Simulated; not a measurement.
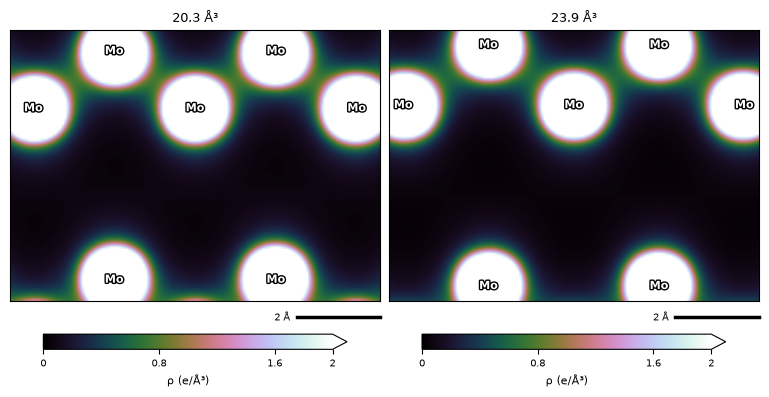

Mo. The valence charge density (pseudo) of cells scaled evenly to different volumes (given per atom above each panel), on the (011̄) plane of each (indices in the axes of the cell below), at one length scale and on one colour scale.

A generated structure, not necessarily the stable one; computed without spin polarisation.

These are results of DFT, PBEsol, plane waves (420 eV) with PAW, scalar-relativistic, not measurements.

The largest cell:

```
CELL_PARAMETERS angstrom
0.00000 2.87927 2.87927
2.87927 0.00000 2.87927
2.87927 2.87927 0.00000
ATOMIC_POSITIONS crystal
Mo 0.12500 0.12500 0.12500
Mo 0.87500 0.87500 0.87500
```

| volume (Å³/atom) | Mo–Mo contact in the plane (Å) | ρ at its midpoint (e/Å³) | pressure (GPa) | 
| --- | --- | --- | --- |
| 20.33 | 2.364 | 0.759 | 11.6 | 
| 22.99 | 2.462 | ? | ? | 
| 23.87 | 2.494 | 0.623 | −7.7 | 

Estimate the missing row, and compare with the calculation.

Over the known rows ln ρ falls by 1.52 per Å of Mo–Mo distance (the line through the two), which gives 0.654 e/Å³ at 2.462 Å; the calculation gives 0.653 e/Å³. For the pressure, a straight line in volume between the neighbouring rows gives −2.9 GPa; the calculation gives −4.2, lower because pressure rises ever faster on compression.

Time and hardware: 3 timed runs behind this (PBEsol equation of state; inputs of 2 atoms) needed 0.79 to 0.86 s of wall time each, on 2 threads of Intel Xeon 6975P-C (Granite Rapids). The hosts were shared with other jobs. The program was a development build.
